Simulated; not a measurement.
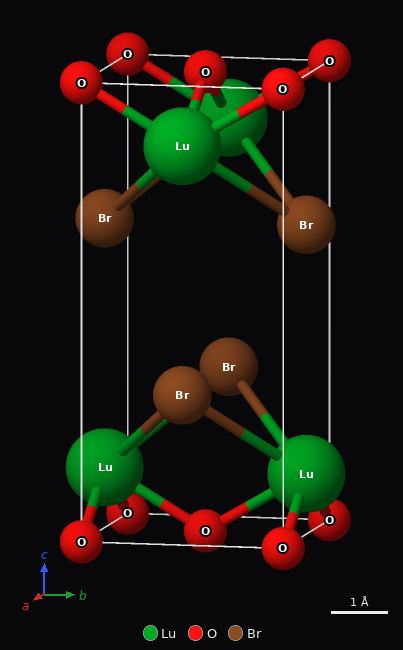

Structure drawing (ball-and-stick), viewed slightly off an axis. The parallelepiped is the conventional unit cell.

Sticks mark Br–Lu up to 3.93 Å, Lu–O up to 2.74 Å (cut-off distances).

### Which compound is drawn?

LuBrO. The cell holds 2 Lu, 2 Br, 2 O, counting shared atoms by their share.

### Give the crystal system and centring.

Primitive tetragonal.

### Identify the space group.

P4/nmm (No. 129), with Lu on 2c, O on 2a and Br on 2c.

The starting point was a structure type known for this compound. Earlier steps of the study may have refined or changed the cell and positions. It was run through an electronic-structure code as a DFT input.

The r2SCAN single point behind this (6 atoms in its input) took 11 s of wall time on 8 threads of Arm Neoverse V2, with a peak memory of 1.1 GiB. The host was shared with other jobs. The program was a development build.
